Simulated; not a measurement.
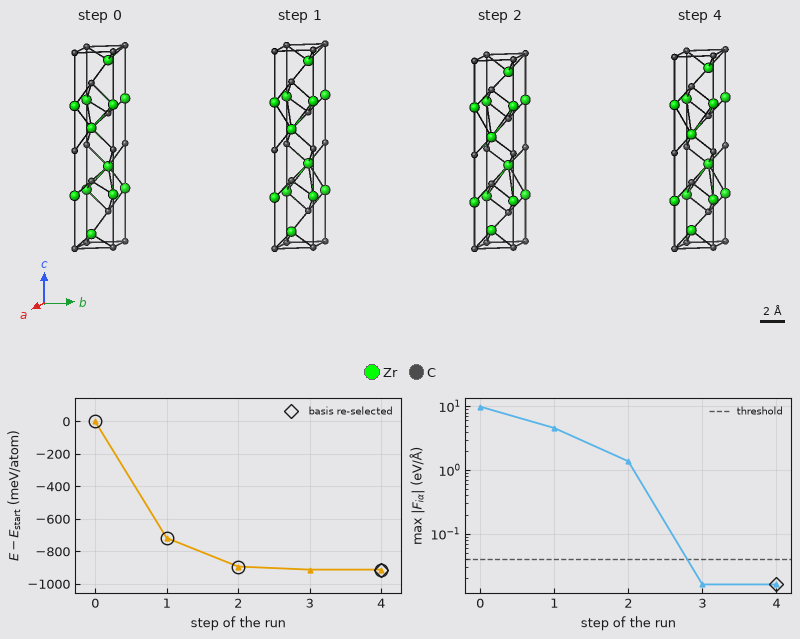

Frames of a relaxation of crystalline ZrC (a generated structure, set up in R-3m) (coarse preliminary run), marked on the history of the run. The picture is a ball-and-stick view of the conventional cell (3 times the calculation's cell), seen slightly off an axis. Lengths and directions refer to the drawn axes.

All numbers below come from DFT PBE, scalar-relativistic, plane waves, PAW. Set-up: plane-wave cutoff 420 eV; k-point mesh 6 × 6 × 6; occupations gaussian; smearing width 0.1 eV; no spin polarisation; cell and atoms relaxed; force threshold 0.04 eV/Å; at most 70 steps.

Q: Describe the path.

A: The energy falls by 912 meV per atom in 3 accepted moves (4 points after the start). Largest force component: 9.9 eV/Å at the start, 0.016 eV/Å at the end. Pressure: 22.99 GPa at the start and 0.14 GPa at the end. At 1 point the geometry stayed and the basis and grid were re-selected for the new cell (energy shift of less than 0.05 meV per atom at most each time). The largest moves relative to the cell, 0.34 Å, are those of Zr atoms. C stays in place. Cell: a = b 3.301 → 3.332 Å (+0.9 %), c 16.633 → 16.288 Å (−2.1 %). Volume −0.2 %. Among the contacts that change: Zr–Zr 3.955 → 3.328 Å, Zr–Zr 2.821 → 3.326 Å, C–Zr 2.576 → 2.355 Å, C–Zr 2.171 → 2.354 Å. Among the angles between lasting bonds that change: Zr–C–Zr 100.3° → 89.9°, Zr–C–Zr 79.7° → 90.1°, Zr–C–Zr 81.0° → 89.9°. The space group (tolerance 0.01 Å) goes from R-3m (No. 166) to Fm-3m (No. 225). Energy changes below include the shifts from bases selected anew. From step 0 to 1: Zr atoms move most (0.20 Å), volume +1.7 %, energy −717 meV per atom. From step 1 to 2: Zr atoms move most (0.18 Å), volume −3.8 %, energy −176 meV per atom. From step 2 to 4: Zr atoms move most (0.04 Å), volume +1.9 %, energy −18.9 meV per atom.

```
step  E − E(0), meV/atom  largest force component, eV/Å  pressure, GPa  volume, Å³/atom                      note
   0                0.00                         9.8866          22.99           13.081                          
   1             -716.81                         4.5786           0.45           13.309                          
   2             -892.64                         1.3777           4.81           12.807                          
   3             -911.49                         0.0161           0.16           13.050                          
   4             -911.51                         0.0161           0.14           13.050  same geometry, new basis
```

The PBE cell relaxation behind this (4 atoms in its input) took 10 s (wall time) on one thread of Arm Neoverse V2, with a peak memory of 0.33 GiB. The command was `dft run input.yaml --threads 1 --pin off --max-ram 2560MiB --backend cpu --events-out ev --progress --plain --runs-dir out`. The host was shared with other jobs. The program was a development build.
